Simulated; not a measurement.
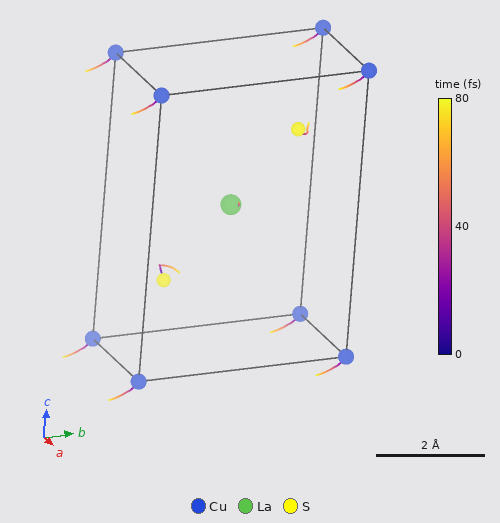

First-principles dynamics of a 4-atom cell of LaCuS2, 80 fs long. Lines trace each atom's path, coloured by time; spheres stand at the starting positions. Seen slightly off an axis in the reduced simulation cell.

All numbers below come from DFT, PBE, plane waves, PAW. Run with plane-wave cutoff 420 eV; k-point mesh 4 × 4 × 4; Fermi-Dirac smearing 0.146 eV; Langevin thermostat (NVT); set temperature 1700 K; time step 2 fs.

Question: Describe the motion.

Answer: In the second half of the run the atoms are, in the root-mean-square, this far from where they began (common drift taken out): Cu 0.50 Å, S 0.25 Å, La 0.17 Å. The run lasts only 80 fs, too short to tell vibration from diffusion. Over the second half the temperature averages 1555 K (spread ±480 K). The potential energy in the second half lies on average 50.7 meV per atom above the first frame.

Cost: 73 s on 4 threads of Arm Neoverse V1, on a shared host, peak memory 0.45 GiB.
